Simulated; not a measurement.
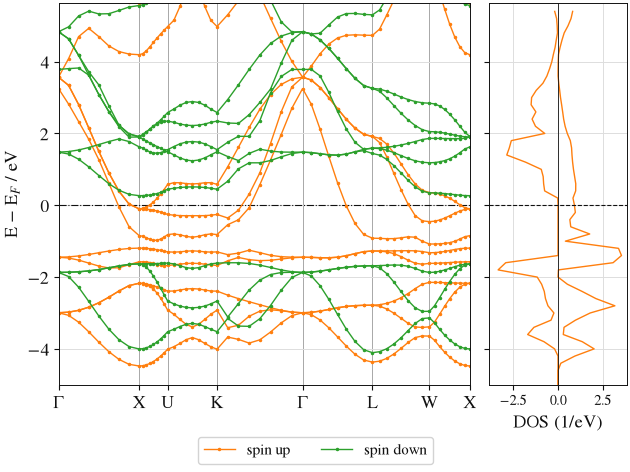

Band structure and density of states. Energies are counted from the Fermi level. The path runs straight from each named point to the next. Spin-down states are drawn negative.

Which of these calculations gave it?
A. ZnSe, space group Fm-3m (No. 225), 2 atoms in the cell; PBE
B. YSb, space group F-43m, 2 atoms in the cell; r2SCAN
C. CrAs, space group F-43m, 2 atoms in the cell; PBE

Answer. C. A half-metal: spin-up bands cross the Fermi level, while the spin-down bands leave a gap of 1.87 eV along the path around it. The cell's moment is 3.0 μB, a whole number as a half-metal requires. Bands cross the Fermi level on Γ–X, X–U, K–Γ, Γ–L, L–W and W–X, and not on U–K. At L the nearest levels lie 0.92 eV below and 1.44 eV above the Fermi level. A face-centred cubic lattice: the path Γ–X–U–K–Γ–L–W–X runs through the special points of its Brillouin zone. The two spin channels differ: the cell has a net moment of 3.0 μB, with spin up in the majority.

Level of theory: DFT, PBE, PAW with the program's default frozen-core files, scalar-relativistic, spin-polarised, 10×10×10 k mesh, 420 eV cutoff.

Cost: 3 timed runs behind this (inputs of 2 atoms) needed 19 to 32 s of wall time each, on one thread (processor not recorded). Launch command of the longest: `dft run input.yaml --threads 1 --pin off --max-ram 3072MiB --backend cpu --events-out ev --progress --plain --runs-dir out`. The program was a development build.
